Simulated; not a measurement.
**Band-structure calculation of Nb**

System: Nb (P6₃/mmc, 2 atoms in the cell).
Method: DFT, PBE, PAW with the program's default frozen-core files, scalar-relativistic, no spin polarisation.

It belongs to a series of runs on one base structure; here: volume scaled by 1, PAW files. Figures and captions count atoms from 1; the log counts them from 0 in places.

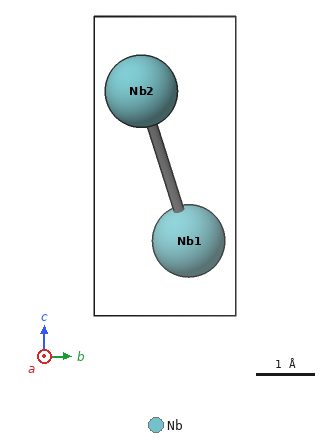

Figure 1. The structure (ball-and-stick view of the cell of the calculation, along the a axis; atoms are numbered from 1 in the order of the input). An atom can appear more than once, as a periodic image. Near neighbours in the periodic cell (some may lie outside the picture): Nb has 12 Nb at 2.87 to 3.10 Å.

Input:
```yaml
crystal:
  lattice:
    - [2.8683794126, 0.0, 0.0]
    - [-1.4341897063, 2.484089439, 0.0]
    - [0.0, 0.0, 5.2394386757]
  atoms:
    - { symbol: Nb, position: [0.3333333333, 0.6666666667, 0.25] }
    - { symbol: Nb, position: [0.6666666667, 0.3333333333, 0.75] }
kpoints:
  mp_grid: { grid: [16, 16, 9] }
  band_path:
    path:
      - [0.0, 0.0, 0.0]
      - [0.5, 0.0, 0.0]
      - [0.3333333333, 0.3333333333, 0.0]
      - [0.0, 0.0, 0.0]
      - [0.0, 0.0, 0.5]
      - [0.5, 0.0, 0.5]
      - [0.3333333333, 0.3333333333, 0.5]
      - [0.0, 0.0, 0.5]
      - [0.5, 0.0, 0.5]
    npoints: 8
scf:
  occupations: { method: fermi_dirac, width: 0.05 }
hamiltonian:
  xc: pbe
  pseudopotentials: { kind: paw }
output:
  forces: true
  stress: true
  eigenvalues: true
  populations: true
  dos: { projected: true, de: 0.2, e_range: [-14, 8] }
  write_density: true
  write_potential: true
  elf: true
  volumetric_format: npy
```

Hardware: 1 thread of Arm Neoverse V1, 24 GiB of memory available, shared host.

Run as:
```bash
dft run input.yaml --threads 1 --pin off --max-ram 2048MiB --backend cpu --events-out ev --progress --plain --runs-dir out
```

The program's output:
```
Engine: dft, aarch64-unknown-linux-gnu
Pseudopotentials: kind: paw
Pseudopotential: Nb, paw, valence charge 13, recommended cutoff 420 eV (normal), Nb.paw
Functional definition: PBE
  parameter kappa = 0.804
  parameter beta = 0.06672455060314922
  exchange = pbe_x(kappa = kappa, mu = beta*pi^2/3)
  correlation = pbe_c(beta = beta)
Crystal: 2 atoms, lattice volume = 37.333 Å³
Basis set: ecut = 420 eV, 725 PW (Γ), exchange–correlation on 40×40×72 points (8 copies of the dense FFT grid, shifted against one another)
Bands: 17, of which v1, the nominal top of the filled ones, is band 13 counted from 1 (12 counted from 0)
Symmetry: 24 space group operations
Space group: P63/mmc (ITA 194), of the structure as read, at distance tolerance 3.3e-5 Å
k-points: 150 of 2304
Non-local potential: Nb, projectors of the file, l = 0: 3, l = 1: 2, l = 2: 2, l = 3: 1
PAW form: soft (Blöchl's): semilocal exchange-correlation on the pseudo side does not see the compensation charge
PAW one-centre angular grid: Nb, 590 points (default); XC on 64 Gauss nodes
Initial density: superposition of atomic densities (neutral atoms: chi_scale 0, normalization atom), corrected by the library's trained network
Initial wavefunctions: pseudopotential atomic-orbital guess
Functional: x = pbe(κ = 0.804, μ = 0.2195149727645171), c = pbe(β = 0.06672455060314922)
SCF iter   1: F=—  HF=-9103.991593 eV  |F-HF|=—  |Δ(HF+E_count)|=         —  Δρ=3.49e-3  dr2=4.75e-3  ethr=1.77e-3  ⟨swp⟩=5.4  Hψ=11400  notcnv=0
preconditioner: auto → Kerker (q_TF=auto, 2.569 Å⁻¹)  [metal: Δε(μ)=0.008 eV  Ē_g=3.861 eV  σ=0.050 eV  W_gap=0.04  n_scr=10 (ndim 8)  ℏωp=19.2 eV  f_vac=0.000  D(μ)=2.87/eV (n_scr^D=36)]
SCF iter   2: F=—  HF=-9103.990956 eV  |F-HF|=—  |Δ(HF+E_count)|=   6.37e-4  Δρ=2.24e-3  dr2=2.06e-3  ethr=1.83e-5  ⟨swp⟩=1.5  Hψ=4061  notcnv=0
SCF iter   3: F=—  HF=-9103.990488 eV  |F-HF|=—  |Δ(HF+E_count)|=   4.68e-4  Δρ=3.60e-4  dr2=2.95e-5  ethr=7.91e-6  ⟨swp⟩=2.0  Hψ=3297  notcnv=0
SCF iter   4: F=—  HF=-9103.990501 eV  |F-HF|=—  |Δ(HF+E_count)|=   1.34e-5  Δρ=8.30e-5  dr2=2.21e-6  ethr=1.14e-7  ⟨swp⟩=2.0  Hψ=4201  notcnv=0
SCF iter   5: F=—  HF=-9103.990501 eV  |F-HF|=—  |Δ(HF+E_count)|=   6.77e-8  Δρ=3.23e-5  dr2=2.76e-7  ethr=8.49e-9  ⟨swp⟩=1.0  Hψ=2548  notcnv=0
SCF iter   6: F=-9103.990501 eV  HF=-9103.990501 eV  |F-HF|=7.53e-9  |Δ(HF+E_count)|=   6.60e-8  Δρ=6.99e-6  dr2=1.18e-8  ethr=3.85e-10  ⟨swp⟩=7.1  Hψ=14054  notcnv=0
SCF 1 converged in 6 iterations: F = -9103.990501 eV  dr2 = 1.18e-8
  greatest PAW one-centre occupation: 0.998 electrons in one spin orbital (limit 2), on the Nb atom at site 1 (counted from 0), in its partial waves of l = 0
```

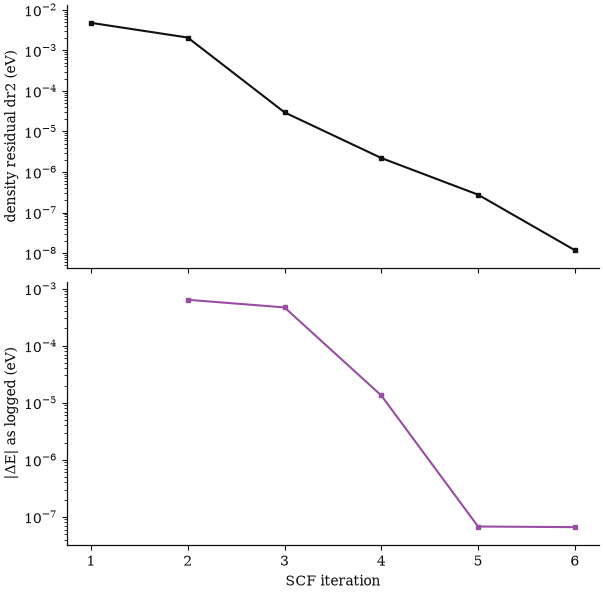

Figure 2. Convergence of the self-consistent field: density residual dr2 and size of the energy change against the SCF iteration. The residual falls at every step.

```
NSCF: frozen V_eff on 65 k-points
SCF converged after 6 iterations
Free energy (F): -9103.990501 eV
Harris-Foulkes:  -9103.990501 eV  (|F-HF|=7.53e-9)
Internal energy: -9103.966992 eV  (E = F + TS)
E sigma→0 (E₀):  -9103.978746 eV
Entropy (-TS):   -0.023509 eV (-11.755 meV/atom)
Fermi energy:    17.415970 eV
--- Per-component energies (eV) ---
  E_band       = -153.073602
  E_kinetic    = 789.081618
  E_local      = -1440.733972  (includes V_loc(G=0)·N_el)
  E_nonlocal   = 239.967190
  E_hartree    = 449.739954
  E_xc         = -350.798425
  E_vxc        = -425.510204  (∫ρ·V_xc dr)
  E_paw        = -6146.827663  (= ΣΔE_a)
  E_vpaw       = -215.354657  (= ΣTr[D̂ρ^β])
  E_aug_tail   = 0.000014  (compensation charges beyond the density's cutoff)
  E_ewald      = -2644.395708
  E_smearing   = -0.023509  (= −TS)
  E_closure    = 0.000000  (closes the sum)
  Σ components = -9103.990501   (vs F -9103.990501, Δ=0.00e0)
--- Forces (eV/Å), atoms counted from 1 ---
  atom   1  Nb     0.00000000    -0.00000000     0.00000000
  atom   2  Nb     0.00000000     0.00000000     0.00000000
  max |Σ_I F_I| component: 1.16e-17 eV/Å
--- Stress (GPa, compression-positive) ---
       -0.006901       0.000000       0.000000
        0.000000      -0.006901       0.000000
        0.000000       0.000000       0.030257
  P = ⅓ Tr σ = 0.0055 GPa (0.055 kbar)
--- Band table (eV; the first three rows and the last of 150) ---
  k-point 0: bands = ["-37.3075", "-37.1834", "-13.8008", "-12.8793", "-12.6557", "-12.6557", "-12.5732", "-12.5732", "11.2333", "13.5337", "16.4380", "17.7323", "17.7323", "17.8499", "18.1711", "18.1711", "19.9744"]
  k-point 1: bands = ["-37.3038", "-37.1872", "-13.7745", "-12.9087", "-12.6532", "-12.6532", "-12.5757", "-12.5757", "11.3320", "13.5260", "16.4004", "17.6432", "17.7237", "17.7237", "18.1389", "18.1389", "20.0532"]
  k-point 2: bands = ["-37.2931", "-37.1981", "-13.6982", "-12.9928", "-12.6461", "-12.6461", "-12.5829", "-12.5829", "11.6163", "13.4815", "16.3030", "17.1461", "17.7101", "17.7101", "18.0536", "18.0536", "20.2687"]
  k-point 149: bands = ["-37.0187", "-37.0170", "-13.6558", "-13.6504", "-13.4811", "-13.4521", "-13.0159", "-13.0053", "15.1151", "15.1930", "15.7549", "15.8689", "16.9442", "17.0258", "18.4721", "18.7365", "21.5601"]
--- Löwdin populations: 2 sites ---
  site symbol       q [e]
     0     Nb     12.9494
     1     Nb     12.9494
  spilling = 0.003890 (of n_electrons = 26.000000)
```

File populations.tsv:
```
# site	symbol	l	j	q
# orbitals = lowdin
# n_electrons = 26.000000
# spilling = 0.003890
0	Nb	0_4S	-	1.910527
0	Nb	0_5S	-	0.733745
0	Nb	1_4P	-	5.974120
0	Nb	2_4D	-	4.331031
1	Nb	0_4S	-	1.910527
1	Nb	0_5S	-	0.733745
1	Nb	1_4P	-	5.974120
1	Nb	2_4D	-	4.331031
```

File v_z.tsv:
```
# z_ang	v_es[eV]	v_tot[eV]
# format = dft-planar-average/11
# xc	pbe
# density_cutoff_ev	1680
# datasets	Nb=:simpson_from_first_knot:soft
# lattice	2.868379413	0.000000000	0.000000000
# lattice	-1.434189706	2.484089439	0.000000000
# lattice	0.000000000	0.000000000	5.239438676
# sites	2
# site	41	0.000000000	1.656059626	1.309859669
# site	41	1.434189706	0.828029813	3.929579007
0.000000	1.759911e1	7.902849e0
0.145540	1.720222e1	7.489540e0
0.291080	1.592462e1	6.005106e0
0.436620	1.350534e1	3.008708e0
0.582160	9.871052e0	-1.558079e0
0.727700	5.420893e0	-7.152135e0
0.873240	8.820551e-1	-1.282594e1
1.018780	-2.982851e0	-1.760901e1
1.164320	-5.566659e0	-2.076259e1
1.309860	-6.474351e0	-2.185874e1
1.455400	-5.566659e0	-2.076259e1
1.600940	-2.982851e0	-1.760901e1
1.746480	8.820551e-1	-1.282594e1
1.892020	5.420893e0	-7.152135e0
2.037559	9.871052e0	-1.558079e0
2.183099	1.350534e1	3.008708e0
2.328639	1.592462e1	6.005106e0
2.474179	1.720222e1	7.489540e0
2.619719	1.759911e1	7.902849e0
2.765259	1.720222e1	7.489540e0
2.910799	1.592462e1	6.005106e0
3.056339	1.350534e1	3.008708e0
3.201879	9.871052e0	-1.558079e0
3.347419	5.420893e0	-7.152135e0
3.492959	8.820551e-1	-1.282594e1
3.638499	-2.982851e0	-1.760901e1
3.784039	-5.566659e0	-2.076259e1
3.929579	-6.474351e0	-2.185874e1
4.075119	-5.566659e0	-2.076259e1
4.220659	-2.982851e0	-1.760901e1
4.366199	8.820551e-1	-1.282594e1
4.511739	5.420893e0	-7.152135e0
4.657279	9.871052e0	-1.558079e0
4.802819	1.350534e1	3.008708e0
4.948359	1.592462e1	6.005106e0
5.093899	1.720222e1	7.489540e0
```

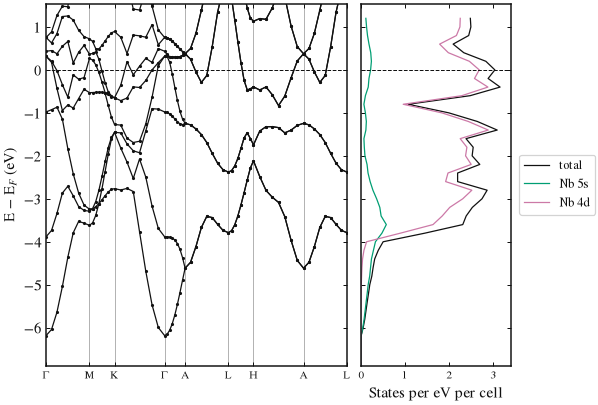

Figure 3. Band structure along Γ–M–K–Γ–A–L–H–A–L and density of states (projected on Löwdin-orthogonalised atomic shells), with energies from the Fermi level. Bands cross the Fermi level: a metal at this level of theory.

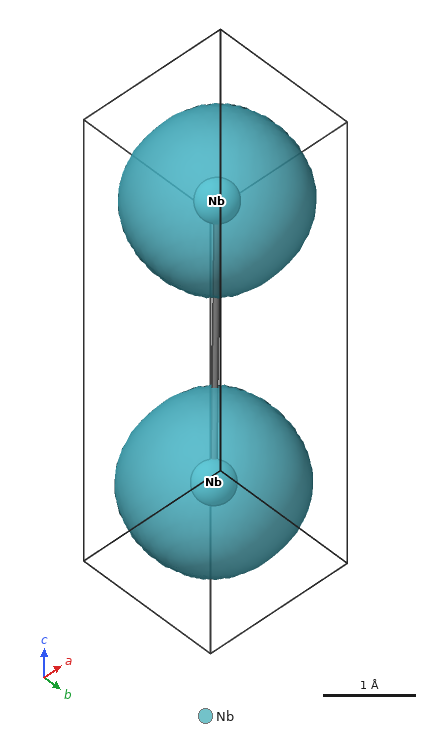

Figure 4. Isosurface of the valence pseudo-density at 0.5 e/Å³ (cyan), seen at an oblique angle. Sticks mark near contacts. The outline is the cell set on symmetry axes. At this value the density breaks into separate islands; it holds about 70 % of the electrons treated as valence (semicore included). It is pinched off along the Nb–Nb (2.87 Å) and Nb–Nb (3.10 Å) contacts. On the grid the lowest density along these lines, outside the cores, is 0.29 e/Å³ (Nb–Nb, 2.87 Å) and 0.22 e/Å³ (Nb–Nb, 3.10 Å). The plotted fields are those of the smooth pseudo-waves, so they aren't physical inside the PAW spheres.

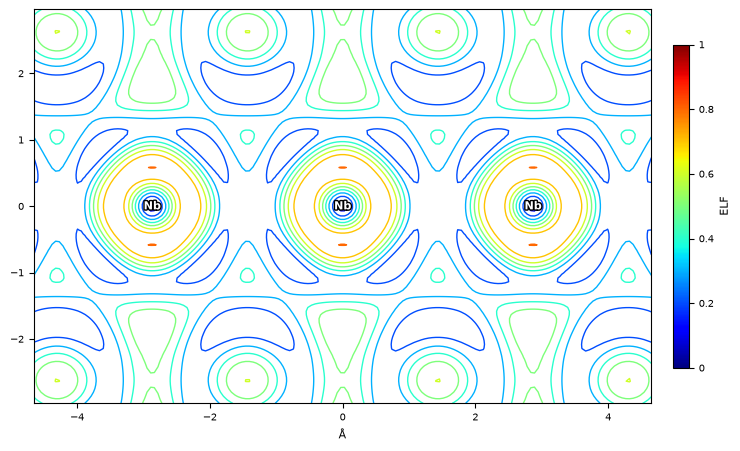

Figure 5. Electron localisation function on the (010) plane of the conventional cell. Nb–Nb (2.87 Å): the ELF is about 0.25 at the midpoint (no shared electron pair).5. The strong features right at Nb lie inside the PAW spheres (semicore, d or f shells) and say nothing about bonding.

Results in brief:

| quantity | value |
| --- | --- |
| outcome | converged |
| space group (tolerance 0.01 Å) | P6₃/mmc (194) |
| electrons treated | 26 |
| free energy | −9103.9905 eV |
| Fermi energy | 17.416 eV |
| pressure | 0.01 GPa |
| electronic character | metal |
| largest force (length of the vector) | under 0.001 eV/Å |
| wall time | 7.7 s |
| peak memory | 0.34 GiB |
